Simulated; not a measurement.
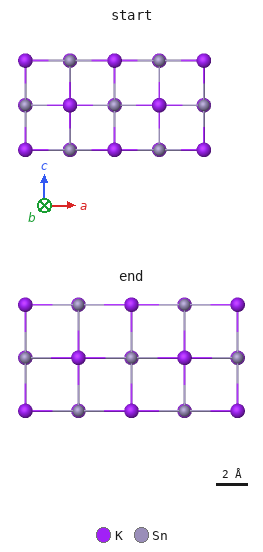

The structure of a crystal of KSn (a generated structure, set up in Fm-3m) (coarse preliminary run) before (top) and after (bottom) a relaxation, at one scale.

The picture is a ball-and-stick view of the conventional cell (4 times the calculation's cell), repeated 2 × 1 × 1 with one cell outlined, seen along the b axis. Lengths and directions refer to the drawn axes.

Theory: DFT PBE, scalar-relativistic, plane waves, PAW. Settings: plane-wave cutoff 420 eV; k-point mesh 6 × 6 × 6; occupations gaussian; smearing width 0.1 eV; no spin polarisation; cell and atoms relaxed; force threshold 0.04 eV/Å; at most 70 steps.

Summarise the run.

After 5 accepted moves (7 points after the start) the energy has fallen by 739 meV per atom. All forces vanish by symmetry, so only the cell relaxes. The pressure goes from 20.14 to 0.36 GPa. The SCF was repeated twice at an unchanged geometry on a basis and grid sized afresh for the cell, which shifted the energy by 16.5 meV per atom at most. The atoms keep their places relative to the cell (all moves are under 0.005 Å). The volume changes by +68.2 %, with a = b = c 5.928 → 7.049 Å (+18.9 %). Some distances before and after: K–Sn 2.964 → 3.525 Å. The space group stays Fm-3m (No. 225). Cost: 10 s on 1 thread of Arm Neoverse V1 (shared host), peak memory 0.34 GiB.
